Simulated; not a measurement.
```yaml
crystal:
  lattice:
    - [6.08293, 0.00000, 0.00000]
    - [0.00000, 0.00000, -6.08293]
    - [0.00000, 6.08293, 0.00000]
  atoms:
    - { symbol: Zr, position: [0.50000, 0.50000, 0.00000] }
    - { symbol: Zr, position: [0.00000, 0.50000, 0.50000] }
    - { symbol: Zr, position: [0.00000, 0.00000, 0.00000] }
    - { symbol: Zr, position: [0.50000, 0.00000, 0.50000] }
    - { symbol: P, position: [0.25000, 0.75000, 0.25000] }
    - { symbol: P, position: [0.75000, 0.75000, 0.75000] }
    - { symbol: P, position: [0.75000, 0.25000, 0.25000] }
    - { symbol: P, position: [0.25000, 0.25000, 0.75000] }
    - { symbol: P, position: [0.00000, 0.50000, 0.00000] }
    - { symbol: P, position: [0.50000, 0.50000, 0.50000] }
    - { symbol: P, position: [0.50000, 0.00000, 0.00000] }
    - { symbol: P, position: [0.00000, 0.00000, 0.50000] }
```

Space group F-43m; a structure generated by program, which may or may not match a known phase.

Level of theory: DFT PBE, scalar-relativistic, plane waves, PAW.

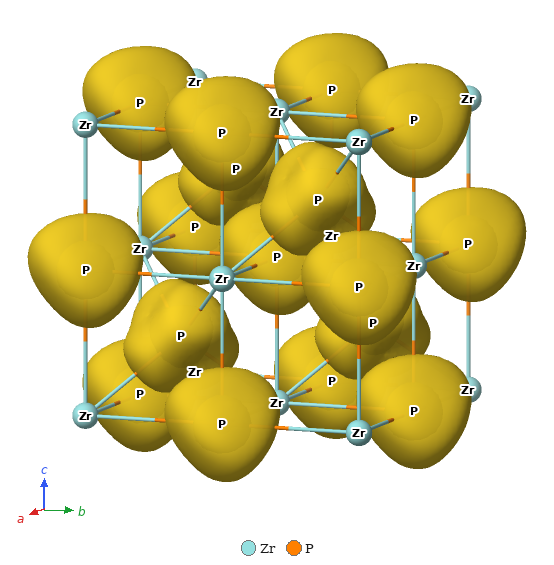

ZrP₂. Isosurface of the ELF at 0.65 (yellow), seen slightly off an axis. Only the valence region is drawn (cores and ρ < 0.01 e/Å³ removed). Sticks mark near contacts.

**Describe the localisation domains.**

At this value the surface marks out eight regions wrapped around P (the valence shell of each), counted in one cell of 12 atoms. Regions shared between cells count once.

Values along some short contacts:
Zr–P (2.63 Å): the ELF peaks at about 0.90 in the valence shell of P, 0.9 Å from its nucleus, and is about 0.50 at the midpoint. Zr–P (3.04 Å): the ELF peaks at about 0.80 in the valence shell of P, 0.8 Å from its nucleus, and drops to about 0.10 between the two atoms.

**Does the calculation make it a metal, or give it a gap?**

It is metallic or semimetallic at this level of theory: no gap opens.

Cost: the PBE cell relaxation behind this (3 atoms in its input) took 25 s on one thread of Arm Neoverse V2, with a peak memory of 0.41 GiB. The command was `dft run input.yaml --threads 1 --pin off --max-ram 2560MiB --backend cpu --events-out ev --progress --plain --runs-dir out`. The host was shared, and the program was a development build.
